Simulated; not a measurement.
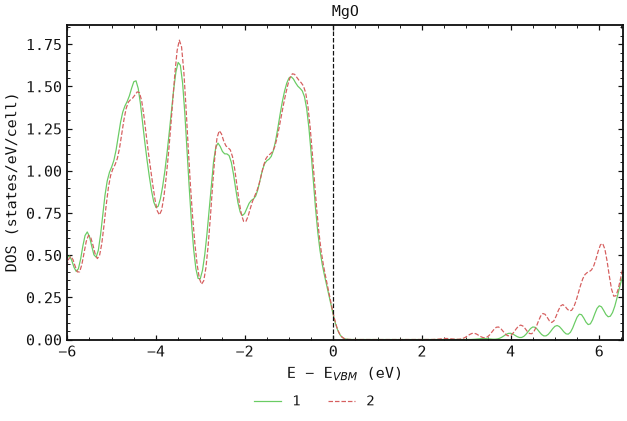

Total densities of states of MgO, space group P4/mmm, 2 atoms in the cell, CsCl type, biaxial (xy) strain +0.4%, by two methods on the same cell. The curves are built from the levels of the k mesh with Gaussians 0.3 eV wide, which also blur the band edges. Each is counted from its own valence-band top.

Q: Which curve is which? The methods: r2SCAN, PBE.

A: 1 is r2SCAN; 2 is PBE. r2SCAN gives a gap of 3.39 eV and PBE gives a gap of 2.54 eV.

Settings. r2SCAN: DFT, r2SCAN, plane waves, PAW, no spin polarisation, 10×10×10 k mesh, 500 eV cutoff. PBE: DFT, PBE, plane waves, PAW, no spin polarisation, 10×10×10 k mesh, 420 eV cutoff, Fermi-Dirac smearing of 0.02 eV.

Wall-clock times with 2 atoms in the input: PBE single point, 0.72 s; r2SCAN single point, 1.4 s. They ran on 4 threads of Arm Neoverse V1. This isn't a like-for-like benchmark. The hosts were shared with other jobs. The program was a development build.
